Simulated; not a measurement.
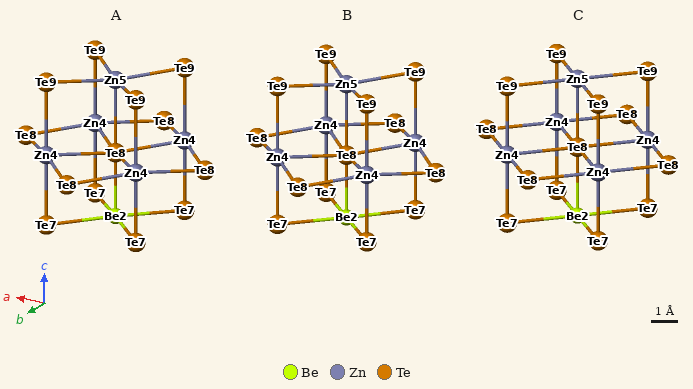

3 geometries from one relaxation of crystalline Be2Zn3Te5 (a generated structure, set up in I4/mmm) (coarse preliminary run), in shuffled order. Style: ball-and-stick. Shown: the atoms within 4.2 Å of the atom that moves most (axes of the conventional cell (2 times the calculation's cell)), from a free direction. Lengths and directions refer to the drawn axes.

Computed with DFT PBE, scalar-relativistic, plane waves, PAW. Settings: plane-wave cutoff 420 eV; k-point mesh 6 × 6 × 6; occupations gaussian; smearing width 0.1 eV; no spin polarisation; cell and atoms relaxed; force threshold 0.04 eV/Å; at most 70 steps.

> Put them in the order of the run, from the start to the converged end.

C, B, A. They are steps 0, 1, 5, at +19.6 meV per atom, +4.8 meV per atom relative to the last. The energy falls by 19.6 meV per atom in 4 accepted moves (5 points after the start). The largest force component goes from 0.63 to 0.0015 eV/Å. The pressure goes from −2.06 to 0.02 GPa. The SCF was repeated once at an unchanged geometry on a basis and grid sized afresh for the cell, which shifted the energy by 0.2 meV per atom at most. The largest moves relative to the cell, 0.20 Å, are those of Te8 and Te9. Te8 goes along −c. By element the largest moves are Te 0.20 Å, Be 0.01 Å. Zn stays in place. Cell: a = b 4.029 → 3.964 Å (−1.6 %), c 28.492 → 28.349 Å (−0.5 %). Volume −3.7 %. Some distances before and after: Be2–Te8 2.849 → 2.639 Å, Zn4–Te9 2.849 → 3.035 Å, Zn4–Te7 2.849 → 2.908 Å, Be2–Te7 2.849 → 2.804 Å. Among the angles between lasting bonds that change: Te8–Zn4–Te8 180.0° → 171.7°, Zn4–Te8–Zn4 180.0° → 171.7°, Te7–Zn4–Te8 90.0° → 85.8°. The space group stays I4/mmm (No. 139).

Run time: the PBE cell relaxation behind this (10 atoms in its input) took 54 s (wall time) on 4 threads of Arm Neoverse V1, with a peak memory of 0.92 GiB. Launch command: `dft run input.yaml --threads 4 --pin off --max-ram 8192MiB --backend cpu --events-out ev --progress --plain --runs-dir out`. The host was shared, so the time is rough. The program was a development build.
